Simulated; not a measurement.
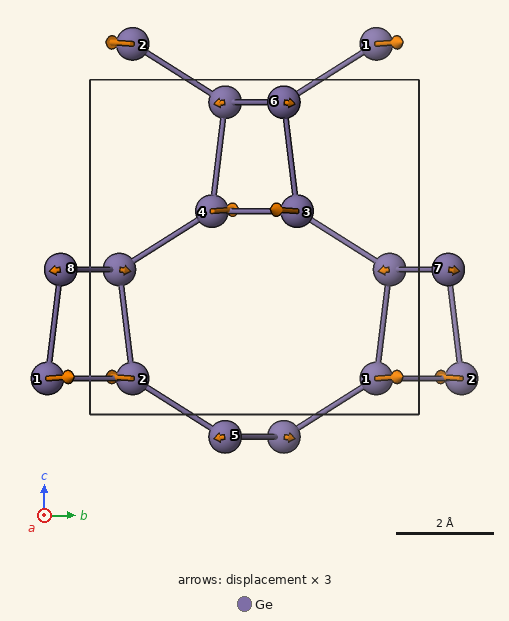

A relaxation of solid Ge (a generated structure, set up in Pnc2) (coarse preliminary run). The starting structure is drawn; orange arrows show the displacements (the part carried along by the change of the cell is left out), magnified 3 times.

The picture is a ball-and-stick view of the cell of the calculation, seen along the a axis.

Method: DFT PBE, scalar-relativistic, plane waves, PAW. Set-up: plane-wave cutoff 420 eV; k-point mesh 4 × 4 × 4; occupations gaussian; smearing width 0.1 eV; no spin polarisation; cell and atoms relaxed; force threshold 0.04 eV/Å; at most 70 steps.

### Describe the change and its energy.

The largest moves relative to the cell, 0.35 Å, are those of Ge1, Ge2, Ge3 and Ge4. Ge1 goes roughly along [2 1 0]. Cell: a 3.982 → 4.183 Å (+5.0 %), b 6.838 → 6.883 Å (+0.7 %), c 6.956 → 7.875 Å (+13.2 %). Volume +19.7 %. Among the contacts that change: Ge1–Ge2 3.095 → 2.516 Å, Ge1–Ge8 2.297 → 2.536 Å, Ge1–Ge2 (another image) 2.284 → 2.516 Å, Ge5–Ge6 2.324 → 2.516 Å. New near contacts form: Ge1–Ge2 (3.09 → 2.52 Å), Ge3–Ge4 (3.09 → 2.52 Å). Among the angles between lasting bonds that change: Ge4–Ge3–Ge8 136.4° → 117.3°, Ge2–Ge7–Ge4 114.1° → 124.4°, Ge2–Ge7–Ge8 99.3° → 90.0°. The space group (tolerance 0.01 Å) goes from Pnc2 (No. 30) to Imma (No. 74). After 5 accepted moves (7 points after the start) the energy has fallen by 458 meV per atom. Largest force component: 1.3 eV/Å at the start, 0.025 eV/Å at the end. Pressure: 15.25 GPa at the start and 0.06 GPa at the end. The SCF was repeated twice at an unchanged geometry on a basis and grid sized afresh for the cell, which shifted the energy by 3.4 meV per atom at most. The run took 3.9 min on 1 thread of Arm Neoverse V2 (shared host), peak memory 0.58 GiB.

Limits of the set-up: the k-point mesh may be coarse for a cell with partly filled bands.
